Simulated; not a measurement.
```
Mg O
1.0
     3.28727    0.00000    0.00000
    -1.64364    2.84686    0.00000
     0.00000    0.00000    5.00134
Mg O
2 2
Cartesian
  0.0000 1.8979 4.9531
  1.6437 0.9489 2.4524
  0.0000 1.8979 1.9363
  1.6437 0.9489 4.4369
```

Space group P6₃mc; a cell that goes back to a database of computed crystals (as listed there, or changed since), not necessarily the ambient phase; started from the BeO-186 prototype, which need not be the ambient phase.

Level of theory: DFT, r2SCAN+rVV10, plane waves, PAW.

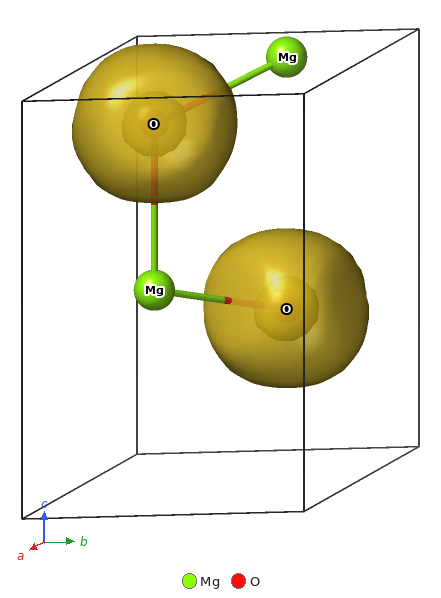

MgO. Isosurface of the ELF at 0.7 (yellow), seen slightly off an axis. Core shells and regions of very low density are left out. Sticks mark near contacts.

### What do the ELF domains correspond to?

At this value the surface marks out two regions wrapped around O (the valence shell of each), counted in one cell of 4 atoms. Any copies at cell faces, edges or corners count once.

Values along some short contacts:
Mg–O (1.97 Å): the ELF peaks at about 0.85 in the valence shell of O, 0.7 Å from its nucleus, and is about 0.35 at the midpoint (an ionic contact with no shared pair).

Time and hardware: the r2SCAN+rVV10 relaxation behind this (4 atoms in its input) took 28 s (wall time) on 2 threads of Arm Neoverse V2, with a peak memory of 0.55 GiB. Launch command: `dft run input.yaml --threads 2 --pin off --max-ram 2211MiB --backend cpu --events-out ev --progress --plain --runs-dir out`. The host was shared, and the program was a development build.
